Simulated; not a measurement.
Input

```
crystal:
  lattice:
    - [0.0578493153, 2.8301807173, 2.8301807173]
    - [2.8301807173, 0.0578493153, 2.8301807173]
    - [2.8301807173, 2.8301807173, 0.0578493153]
  atoms:
    - { symbol: Ge, position: [0.0010600436, 0.0010600436, 0.0010600436] }
    - { symbol: Si, position: [0.2489399564, 0.2489399564, 0.2489399564] }
kpoints:
  mp_grid: { grid: [6, 6, 6] }
  band_path:
    path:
      - [0.0, 0.0, 0.0]
      - [-0.5, -0.5, 0.0]
      - [-0.375, -0.375, 0.25]
      - [-0.375, 0.0, 0.375]
      - [0.0, 0.0, 0.5]
      - [-0.5, -0.25, 0.25]
      - [-0.4, -0.4, 0.0]
    npoints: 1
hamiltonian:
  xc: hse06
scf:
  occupations: { method: fixed }
  n_extra_bands: 4
output:
  forces: true
  stress: true
  eigenvalues: true
  write_density: true
  write_potential: true
  elf: true
  volumetric_format: npy
```

Run with:

```sh
dft run input.yaml --threads 4 --pin off --max-ram 3686MiB --backend cpu --events-out ev --progress --plain --runs-dir out
```

Below, planes, directions and counts refer to the conventional cell (a = 3.92 Å, b = 3.92 Å, c = 9.90 Å, α = 90.00°, β = 90.00°, γ = 120.00°).

Space group R3m; started from the zincblende prototype, which need not be the ambient phase; changed on purpose from its base cell (shear 111 strain +3.1%); computed pressure about −2 GPa in this cell.

The calculation used DFT, HSE06, plane waves, PAW.

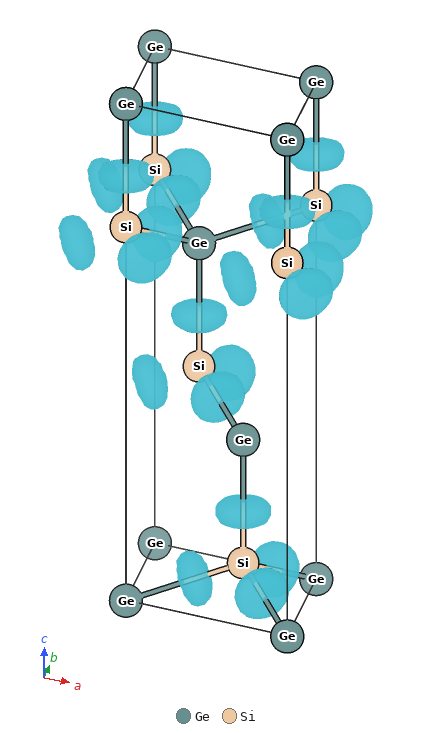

SiGe. Isosurface of the ELF at 0.85 (cyan), seen at an oblique angle. Core shells and regions of very low density are left out. Sticks mark near contacts.

In a PAW calculation such maps are meaningful between the atoms, not at the nuclei.

> Describe the localisation domains.

At this value the surface marks out twelve regions between bonded Ge–Si atoms (shared pairs), counted in one cell of 6 atoms. Any copies at cell faces, edges or corners count once.

Values along some short contacts:
Si–Ge (2.42 Å): the ELF peaks at about 0.95 between the atoms (localised, covalent bonding).

> Does the calculation give a band gap?

It is gapped, with a Kohn–Sham gap of 1.0 eV at the computed k-points (the band edges may lie off the mesh, which would make the gap smaller).

Time and hardware: the HSE06 single point behind this (2 atoms in its input) took 22 s of wall time on 4 threads (processor not recorded). The program was a development build.
